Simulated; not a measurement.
System: AgCl, space group P6_3mc (No. 186) (cell built by us, not taken from a database).

Input file:
```
crystal:
  lattice:
    - [4.1962563206, 0.0, 0.0]
    - [-2.0981281603, 3.6340645744, 0.0]
    - [0.0, 0.0, 6.6886419258]
  atoms:
    - { symbol: Ag, position: [0.3333333333, 0.6666666667, -0.0043954496] }
    - { symbol: Ag, position: [0.6666666667, 0.3333333333, 0.4956045504] }
    - { symbol: Cl, position: [0.3333333333, 0.6666666667, 0.3793954496] }
    - { symbol: Cl, position: [0.6666666667, 0.3333333333, 0.8793954496] }
kpoints:
  mp_grid: { grid: [6, 6, 4] }
hamiltonian:
  xc: pbesol
scf:
  occupations: { method: fixed }
phonons:
  method: dfpt
  dielectric: true
  qpoints: [[0, 0, 0]]
  rigid_motions: translations
```

Method: perturbation theory at the zone centre of a relaxed insulator, optical modes (intensities summed over a level), dielectric tensors and Born charges, a negative frequency is imaginary, spin-unpolarised plane waves. Level: PBEsol.

| setting | value |
| --- | --- |
| periodic directions | 3 |
| potentials | PAW |
| wave cutoff | 420 eV |
| k mesh | 6×6×4 |

Describe the result: the infrared spectrum of the zone-centre phonons.

The strongest infrared line is at 147.9 cm⁻¹, followed by 134.7 (48 % of it).

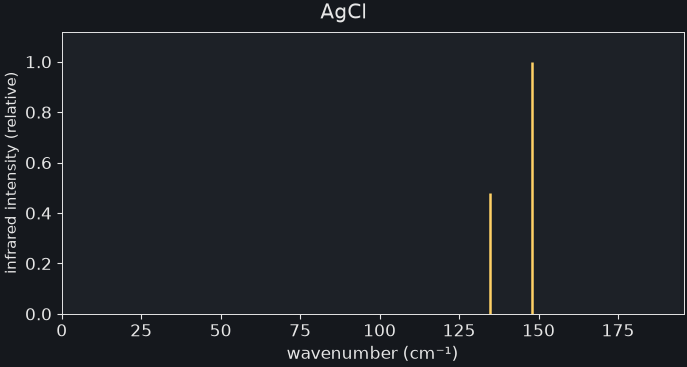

The spectrum is scaled to its strongest line. These are zero-field (TO) frequencies; inactive modes don't show.

Limits of the calculation: response not fully shown to be converged on the k mesh.

The PBEsol phonon run behind this took 2.4 min of wall time on 2 threads (processor not recorded). The program was a development build.
